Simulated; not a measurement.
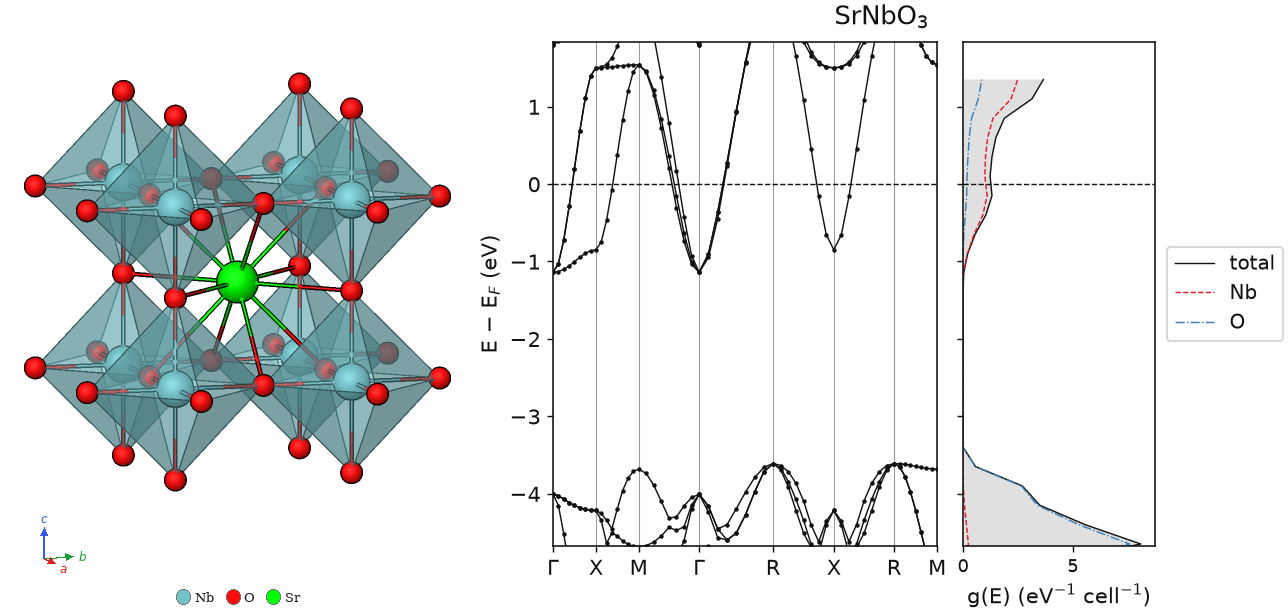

Write a caption that states what the plot shows.

Band structure and density of states of SrNbO3, space group Pm-3m (No. 221), 5 atoms in the cell, a structure borrowed from another compound, beside the structure. Level of theory: DFT with PBE, PAW plane waves, spin-polarised, 6×6×6 k mesh, 420 eV cutoff. Energies are counted from the Fermi level. The path runs straight from each named point to the next. The partial curves are projected on Löwdin-orthogonalised atomic shells.

A metal: 3 bands cross the Fermi level along this path. Bands cross the Fermi level on Γ–X, X–M, M–Γ, Γ–R, R–X and X–R, and not on R–M. The density of states at the Fermi level is about 1.3 per eV and cell (mean within 0.25 eV), or 0.26 per atom. By projected weight, the states within 0.3 eV of the Fermi level are Nb (85 %) and O (15 %).

The structure was built from a prototype or by substitution, so it need not be a known phase. Some starting moments didn't survive the run. The cell is at 5 GPa in this functional.

Cost: the run behind this (5 atoms in its input) took 30 s of wall time on one thread (processor not recorded). The program was a development build.
